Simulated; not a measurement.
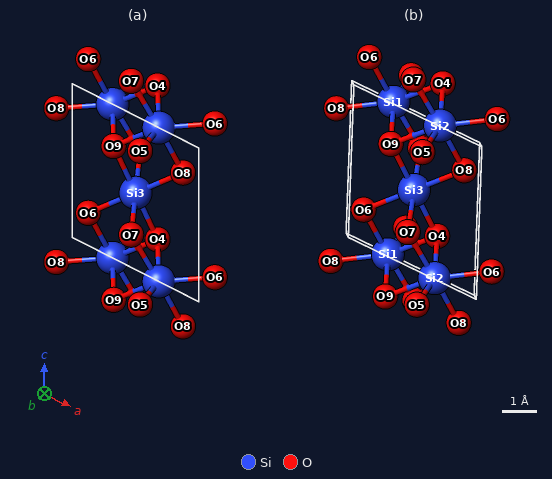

The structure of crystalline SiO₂ (a generated structure, set up in C2/m) (coarse preliminary run) before (left) and after (right) a relaxation, at one scale.

A ball-and-stick model of the cell of the calculation, seen along the b axis.

Method: DFT PBE, scalar-relativistic, plane waves, PAW. Settings: plane-wave cutoff 420 eV; k-point mesh 4 × 4 × 4; occupations gaussian; smearing width 0.1 eV; no spin polarisation; cell and atoms relaxed; force threshold 0.04 eV/Å; at most 70 steps.

Q: What changed between the two?

A: The largest moves relative to the cell, 0.10 Å, are those of O4 and O9. O9 goes along [−1 −1 0]. By element the largest moves are O 0.10 Å, Si 0.03 Å. Cell: a = b 4.537 → 4.588 Å (+1.1 %), c 4.804 → 4.741 Å (−1.3 %), α 107.3° → 104.6°, β 107.3° → 104.6°, γ 110.9° → 113.8°. Volume +3.1 %. Near-neighbour distances that change, for instance: Si1–O4 1.766 → 1.830 Å, Si3–O5 1.759 → 1.820 Å, Si1–O7 1.715 → 1.767 Å, Si1–O5 1.814 → 1.790 Å. Bond angles that change, for instance: O4–Si2–O5 152.0° → 158.8°, Si1–O8–Si3 155.4° → 160.6°, Si1–O4–Si3 103.6° → 99.6°. The space group stays C2/m (No. 12). After 5 accepted moves (7 points after the start) the energy has fallen by 0.665 eV per cell of the calculation. The largest force component goes from 2.2 to 0.016 eV/Å. The pressure goes from 17.66 to 0.09 GPa. At 2 points the geometry stayed and the basis and grid were re-selected for the new cell (energy shift of 31.2 meV per cell of the calculation at most each time). Cost: 32 s on 1 thread of Intel(R) Xeon(R) Platinum 8259CL CPU @ 2.50GHz (Skylake/Cascade Lake) (shared host), peak memory 0.43 GiB.
